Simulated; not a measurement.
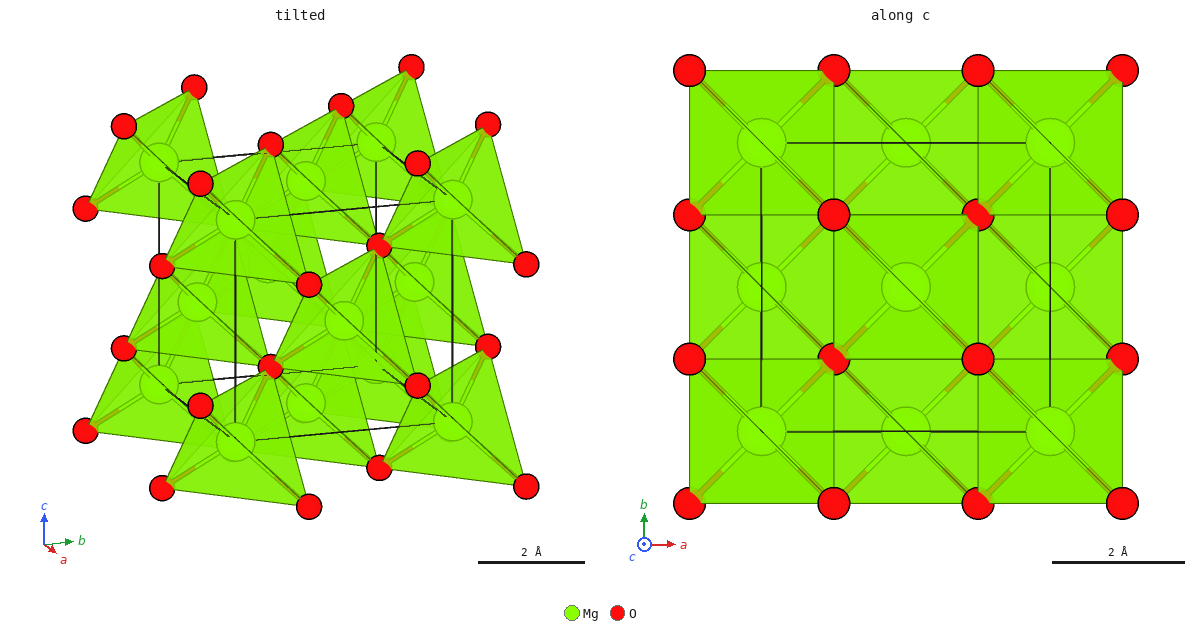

The image is a polyhedral drawing of a crystal, viewed slightly off an axis and along the c axis. The conventional unit cell is drawn as a box. Some atoms of the next cells are drawn as well.

MgO, zinc blende (sphalerite type), space group F-43m (No. 216), a = 4.381 Å, b = 4.381 Å, c = 4.381 Å, α = 90.00°, β = 90.00°, γ = 90.00°. The structure was taken from a structure type filled with these elements by a generator (whether the compound takes this form wasn't checked). The cell was then strained or its atoms displaced on purpose. It went into a calculation with the program.

This one geometry was computed with an electronic-structure code (DFT, plane waves, PAW) at three levels of theory: r2SCAN, PBE and HSE06. It was relaxed with r2SCAN and then strained.

Q: Which level gives the highest pressure at this volume, and what does that say about its equilibrium volume?

A: Highest: PBE (24.0 GPa), which points to the largest equilibrium volume. Lowest, with the smallest volume: r2SCAN (19.7 GPa) and HSE06 (19.7 GPa). Levels within 0.5 GPa of each other can't be told apart.

Q: How does the band gap change with the level of theory?

A: PBE: a gap of 4.39 eV, indirect, though the smallest direct gap is only 3 meV larger; r2SCAN: a gap of 5.11 eV, indirect, though the smallest direct gap is only 3 meV larger; HSE06: a gap of 6.08 eV, indirect, though the smallest direct gap is only 1 meV larger.

Q: Collect the results in a table.

A:
| level | cutoff (eV) | k-mesh of the run's cell | gap (eV) | pressure (GPa) |
| --- | --- | --- | --- | --- |
| r2SCAN | 500 | 10×10×10 | 5.11 | 19.7 |
| PBE | 420 | 10×10×10 | 4.39 | 24.0 |
| HSE06 | 420 | 6×6×6 | 6.08 | 19.7 |

Gaps are taken on the k-mesh, the band path or extra points of each run.

Wall times with 2 atoms in the input: PBE single point, 1.4 s; r2SCAN single point, 2.4 s; HSE06 single point, 29 s. They ran on 2 threads (processor not recorded). Launch command: `dft run input.yaml --threads 2 --pin off --max-ram 2211MiB --backend cpu --events-out ev --progress --plain --runs-dir out`. The times give a sense of scale, and aren't a controlled comparison. The program was a development build.
